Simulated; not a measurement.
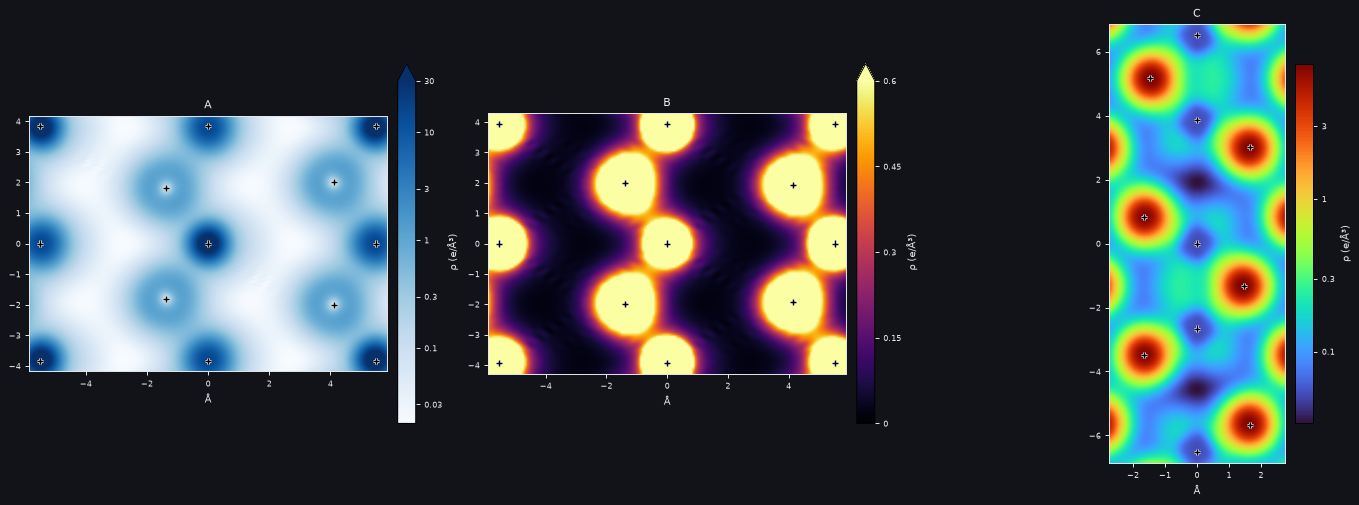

The valence electron density of 3 systems, each on a plane through atoms (crosses mark nuclei in the plane).

Computed with DFT PBEsol, scalar-relativistic, plane waves, PAW.

System 1: GaCuSe2, the (110) plane of the conventional cell. Space group I-42d; a generated structure, not necessarily the stable one; computed without spin polarisation.

```xyz
16
Lattice="5.5683 0.0000 0.0000 0.0000 5.5683 0.0000 0.0000 0.0000 11.0780" Properties=species:S:1:pos:R:3 pbc="T T T"
Ga    0.0000    0.0000    5.5390
Ga    2.7842    2.7842    0.0000
Ga    2.7842    0.0000    2.7695
Ga    0.0000    2.7842    8.3085
Cu    0.0000    0.0000    0.0000
Cu    2.7842    2.7842    5.5390
Cu    0.0000    2.7842    2.7695
Cu    2.7842    0.0000    8.3085
Se    1.3464    1.3921    1.3848
Se    4.1305    4.1762    6.9238
Se    4.1762    1.4378    4.1543
Se    1.3921    4.2220    9.6933
Se    1.4378    1.3921    6.9238
Se    4.2220    4.1762    1.3848
Se    1.3921    4.1305    4.1543
Se    4.1762    1.3464    9.6933
```

System 2: Al2O3, the (100) plane of the conventional cell. Space group R-3c; a generated structure, not necessarily the stable one.

```cif
data_structure
_symmetry_space_group_name_H-M 'P 1'
_symmetry_Int_Tables_number 1
_cell_length_a 4.7738
_cell_length_b 4.7738
_cell_length_c 13.0145
_cell_angle_alpha 90.000
_cell_angle_beta 90.000
_cell_angle_gamma 120.000
_cell_volume 256.85
loop_
_atom_site_label
_atom_site_type_symbol
_atom_site_fract_x
_atom_site_fract_y
_atom_site_fract_z
_atom_site_occupancy
Al1 Al 0.66667 0.33333 0.18542 1
Al2 Al 0.33333 0.66667 0.51875 1
Al3 Al 0.00000 0.00000 0.85208 1
Al4 Al 0.33333 0.66667 0.31458 1
Al5 Al 0.00000 0.00000 0.64792 1
Al6 Al 0.66667 0.33333 0.98125 1
Al7 Al 0.00000 0.00000 0.14792 1
Al8 Al 0.66667 0.33333 0.48125 1
Al9 Al 0.33333 0.66667 0.81458 1
Al10 Al 0.33333 0.66667 0.01875 1
Al11 Al 0.00000 0.00000 0.35208 1
Al12 Al 0.66667 0.33333 0.68542 1
O1 O 0.97252 0.33333 0.08333 1
O2 O 0.63919 0.66667 0.41667 1
O3 O 0.30585 0.00000 0.75000 1
O4 O 0.66667 0.63919 0.08333 1
O5 O 0.33333 0.97252 0.41667 1
O6 O 0.00000 0.30585 0.75000 1
O7 O 0.36081 0.02748 0.08333 1
O8 O 0.02748 0.36081 0.41667 1
O9 O 0.69415 0.69415 0.75000 1
O10 O 0.69415 0.00000 0.25000 1
O11 O 0.36081 0.33333 0.58333 1
O12 O 0.02748 0.66667 0.91667 1
O13 O 0.00000 0.69415 0.25000 1
O14 O 0.66667 0.02748 0.58333 1
O15 O 0.33333 0.36081 0.91667 1
O16 O 0.30585 0.30585 0.25000 1
O17 O 0.97252 0.63919 0.58333 1
O18 O 0.63919 0.97252 0.91667 1
```

System 3: MgCu2SnS4, the (11̄0) plane of the conventional cell. Space group I-4; a generated structure, not necessarily the stable one; computed without spin polarisation.

### Which map belongs to which system?

Panel A is system 3, MgCu2SnS4: the plane holds Cu, Sn and S. Cu–S (2.29 Å): the density is about 0.54 e/Å³ at the midpoint. Panel B is system 1, GaCuSe2: the plane holds Ga, Cu and Se. Cu–Se (2.38 Å): ρ at the midpoint is about 0.5 e/Å³. Panel C is system 2, Al2O3: the plane holds Al and O. Al–O (1.86 Å): ρ at the midpoint is about 0.64 e/Å³.

Run times: 3 timed runs behind this (inputs of 8 to 10 atoms) took 34 to 47 s of wall time each, on 2 to 4 threads of Intel Xeon at 2.1 GHz (Emerald Rapids) or Intel Xeon at 2.7 GHz. For example: PBEsol cell relaxation, 34 s on 2 threads. Launch command of the longest: `dft run input.yaml --threads 4 --pin off --max-ram 10240MiB --backend cpu --events-out ev --progress --plain --runs-dir out`. The hosts were shared, so the times are rough. The program was a development build.
